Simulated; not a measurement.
```
Gd Si
1.0
     8.05894    0.00000    0.00000
     0.00000    3.93702    0.00000
     0.00000    0.00000    5.83328
Gd Si
4 4
Direct
  0.82033 0.25000 0.11649
  0.32033 0.25000 0.38351
  0.17967 0.75000 0.88351
  0.67967 0.75000 0.61649
  0.96623 0.25000 0.62067
  0.46623 0.25000 0.87933
  0.03377 0.75000 0.37933
  0.53377 0.75000 0.12067
```

Space group Pnma; started from the FeB prototype; changed on purpose from its base cell (volume × 1.040); computed pressure about −3 GPa in this cell; spin-polarised.

Theory: DFT r2SCAN, scalar-relativistic, plane waves, PAW.

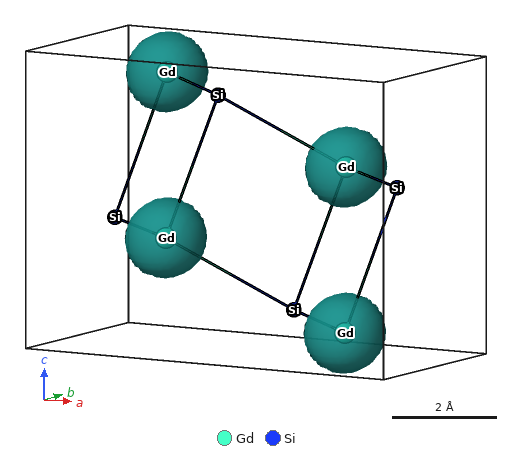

GdSi. Isosurfaces of the magnetisation density (up minus down) at +0.6 (teal) and −0.6 e/Å³ (pink), seen at an oblique angle. Sticks mark near contacts.

The density is the valence pseudo-density of a PAW calculation; it isn't the true density close to the nuclei.

Which atoms carry the moments, and with what signs?

Answer. The spin density sits on Gd: +7.2 μB (×4) in one cell of 8 atoms, with smaller moments on other sites: Si (up to −0.06 μB): parallel moments (a ferromagnetic arrangement) in this solution. The cell of the calculation (8 atoms) carries 30.5 μB of net spin moment. Only one sign reaches the isovalue.

The r2SCAN fixed-volume relaxation behind this (8 atoms in its input) took 3.4 min of wall time on 4 threads of Intel Xeon 6975P-C (Granite Rapids), with a peak memory of 2 GiB. Launch command: `dft run input.yaml --threads 4 --pin off --max-ram 8192MiB --backend cpu --events-out ev --progress --plain --runs-dir out`. The host was shared with other jobs. The program was a development build.
